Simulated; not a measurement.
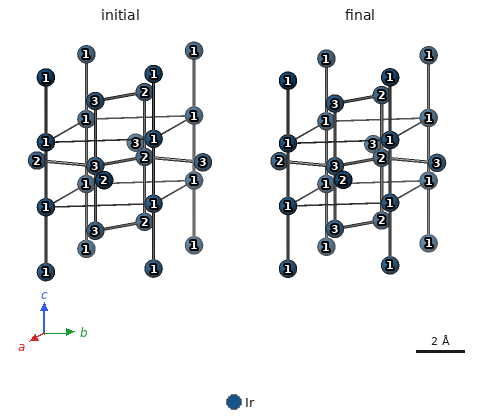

The structure of a crystal of Ir (built on the omega_191 type) (coarse preliminary run) before (left) and after (right) a relaxation, at one scale.

Style: ball-and-stick. Shown: the cell of the calculation, slightly off an axis.

Case: omega type (P6/mmm, No. 191).

Method: DFT PBEsol, scalar-relativistic, plane waves, PAW. Settings: plane-wave cutoff 420 eV; k-point mesh 6 × 6 × 6; occupations gaussian; smearing width 0.1 eV; no spin polarisation; cell and atoms relaxed; force threshold 0.04 eV/Å; at most 70 steps.

> Summarise the run.

The atoms keep their places relative to the cell (all moves are under 0.005 Å). The drawn cell changes as follows: a = b 4.546 → 4.316 Å (−5.1 %), c 2.787 → 2.694 Å (−3.3 %); the volume changes by −12.9 %. Some distances before and after: Ir2–Ir3 2.625 → 2.492 Å, Ir1–Ir1 2.787 → 2.694 Å. The space group stays P6/mmm (No. 191). Over 2 accepted moves (3 points after the start) the energy falls by 275 meV per atom. All forces vanish by symmetry, so only the cell relaxes. The pressure goes from −34.94 to 0.21 GPa. At 1 point the geometry stayed and the basis and grid were re-selected for the new cell (energy shift of 1.2 meV per atom at most each time). The run took roughly 10 core-seconds on a shared host.

Limits of the set-up: the k-point mesh may be coarse for a cell with partly filled bands.
